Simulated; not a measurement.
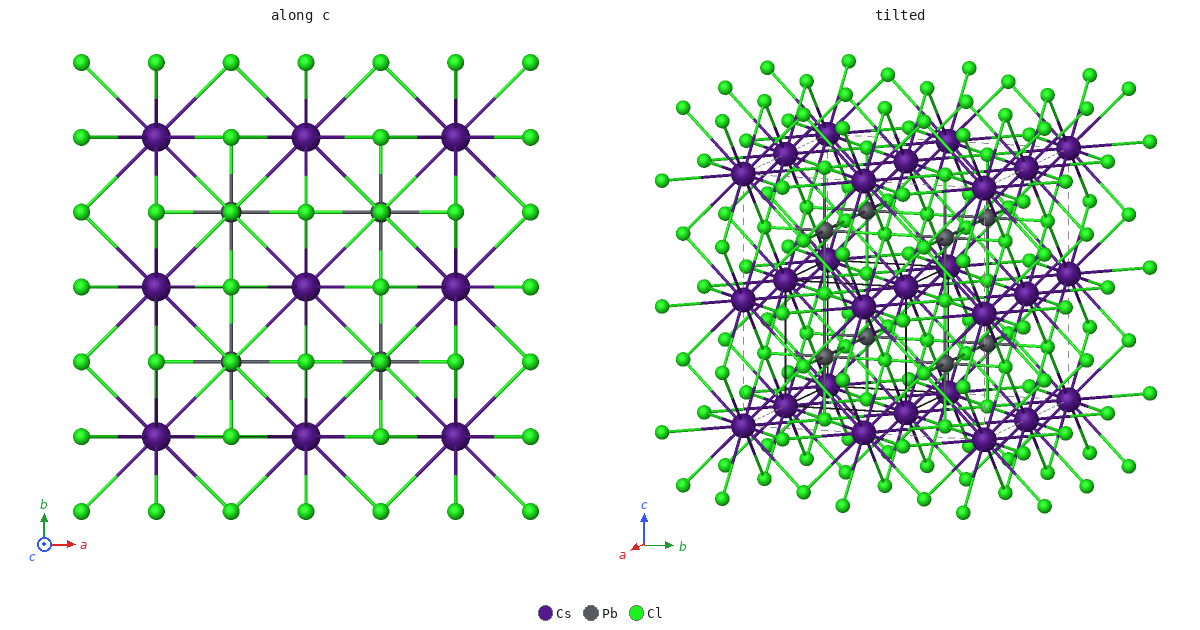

View along the c axis and slightly off an axis, drawn as a ball-and-stick model. Shown are 2×2×2 repeats of the simulation cell, one of them outlined in solid lines. Some neighbours outside the box are added.

Input for the calculation:
```yaml
crystal:
  lattice:
    - [5.6770717179, 0.0, 0.0]
    - [0.0, 5.6770717179, 0.0]
    - [0.0, 0.0, 5.6770717179]
  atoms:
    - { symbol: Cs, position: [0.0, 0.0, 0.0] }
    - { symbol: Pb, position: [0.5, 0.5, 0.5] }
    - { symbol: Cl, position: [0.5, 0.5, 0.0] }
    - { symbol: Cl, position: [0.5, 0.0, 0.5] }
    - { symbol: Cl, position: [0.0, 0.5, 0.5] }
kpoints:
  mp_grid: { grid: [4, 4, 4] }
  band_path:
    path: [[0.0, 0.0, 0.0], [0.0, 0.5, 0.0], [0.5, 0.5, 0.0], [0.5, 0.5, 0.5]]
    npoints: 1
hamiltonian:
  xc: lda
scf:
  occupations: { method: fixed }
  n_extra_bands: 5
output:
  forces: true
  stress: true
  eigenvalues: true
```
Run as:
```sh
dft run input.yaml --threads 4 --pin off --max-ram 7372MiB --backend cpu --events-out ev --progress --plain --runs-dir out
```

The numbers come from DFT, LDA, plane waves, PAW, using E_cut = 420 eV, a 4×4×4 grid in reciprocal space, no spin polarisation.

**Metal or not?**

A semiconductor at this level, with a gap of 1.89 eV, direct.

**What pressure does the calculation give for this cell?**

The computed pressure is -2.0 GPa (stretched: it would shrink).

The model was built from a structure type filled with these elements by a generator (whether the compound takes this form wasn't checked). Earlier steps of the study may have refined or changed the cell and positions. It went into a calculation with the program.

Run time: the LDA single point behind this (5 atoms in its input) needed 0.92 s on 4 threads of Intel Xeon 6975P-C (Granite Rapids), with a peak memory of 0.51 GiB. The host was shared with other jobs. The program was a development build.
